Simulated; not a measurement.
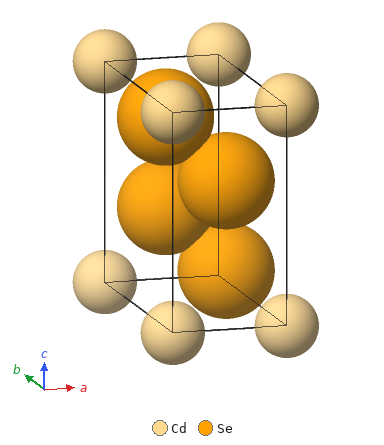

Crystal structure, space-filling style, seen from a general direction. The outline marks the conventional unit cell.

CdSe4, space group P-3m1 (No. 164), a = 3.89 Å, b = 3.89 Å, c = 8.96 Å, α = 90.00°, β = 90.00°, γ = 120.00°.

Level of theory and settings: DFT PBE, scalar-relativistic, plane waves, PAW, a 420 eV plane-wave basis, a 12×12×4 grid in reciprocal space, Gaussian smearing of 0.1 eV, no spin polarisation.

### What is the electronic character?

No gap: in this calculation bands cross the Fermi level.

### State the hydrostatic pressure.

The computed pressure is 0.0 GPa, close to zero.

It derives from a structure type filled with these elements by a generator (whether the compound takes this form wasn't checked). Earlier steps of the study may have refined or changed the cell and positions. It went into a calculation with the program.

Run time: the PBE single point behind this (5 atoms in its input) took 2.7 min on one thread of Intel Xeon at 2.5 GHz (Skylake/Cascade Lake), with a peak memory of 0.76 GiB. The host was shared with other jobs. The program was a development build.
